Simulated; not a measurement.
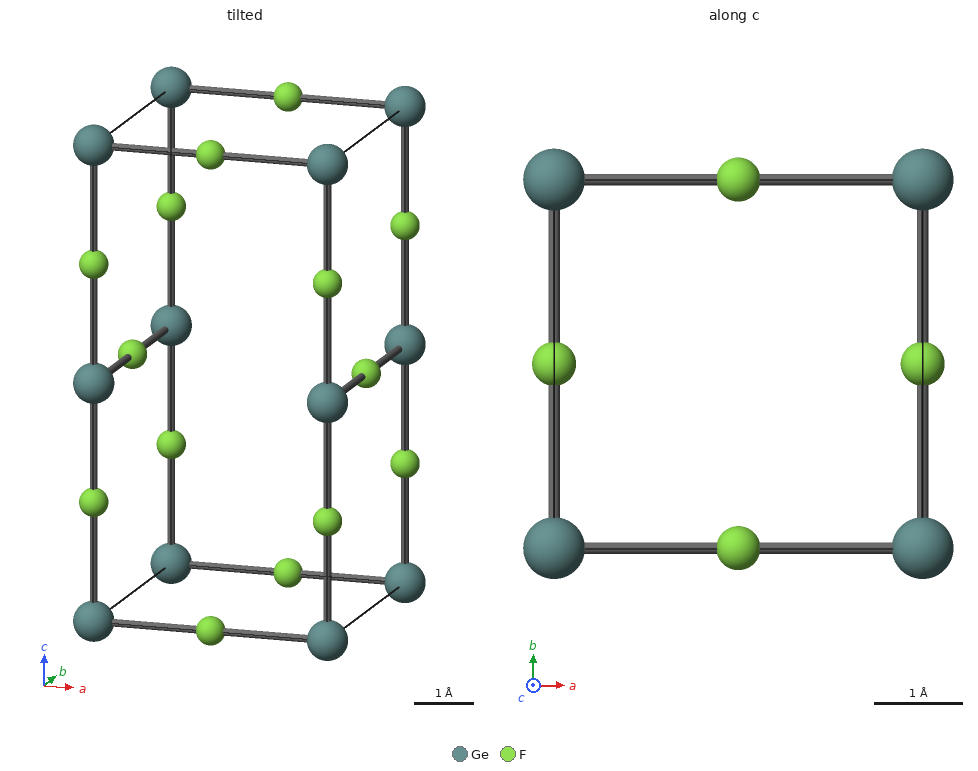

The image is a ball-and-stick drawing of a crystal, viewed slightly off an axis and along the c axis. The conventional unit cell is drawn as a box. Cell: a = 4.20 Å, b = 4.20 Å, c = 8.38 Å, α = 90.00°, β = 90.00°, γ = 90.00°.

The structure was taken from a structure type filled with these elements by a generator (whether the compound takes this form wasn't checked). Earlier steps of the study may have refined or changed the cell and positions. A calculation with the program used it as input.

Question: What is this?

Answer: Chemical formula GeF₂. The symmetry is that of P4_2/mmc (No. 131), on a primitive tetragonal lattice. There are 6 atoms in the cell: 2 Ge, 4 F. Each Ge is bonded to four F in a square planar arrangement at about 2.1 Å. The neighbours of F are two Ge in a linear arrangement at about 2.1 Å. The bonds build a three-dimensional framework.

Theory: DFT PBE, scalar-relativistic, plane waves, PAW. Numerical settings: a 420 eV plane-wave basis, k-point mesh 8×8×4, Gaussian smearing of 0.01 eV, no spin polarisation.

Question: Classify it as metallic or gapped, with the value.

Answer: A semiconductor at this level, with a gap of 0.24 eV, direct.

Question: List the Bader charges.

Answer: Ge +1.51 e; F -0.75 e.

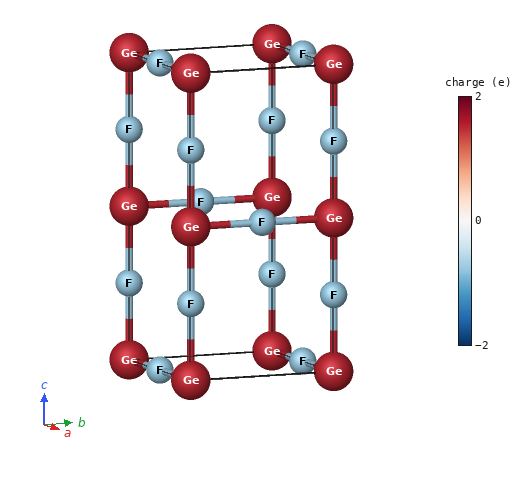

The atoms coloured by those charges. The run's cell of 6 atoms is drawn.

Question: Is the structure relaxed at this level of theory?

Answer: Yes. All forces vanish to within 0.01 eV/Å. The pressure is 0.0 GPa, close to zero.

Time and hardware: the PBE single point behind this (6 atoms in its input) took 70 s of wall time on one thread of Intel Xeon Platinum 8375C (Ice Lake), with a peak memory of 0.74 GiB. The command was `dft run input.yaml --threads 1 --pin off --max-ram 2048MiB --backend cpu --events-out ev --progress --plain --runs-dir out`. The host was shared, so the time is rough. The program was a development build.
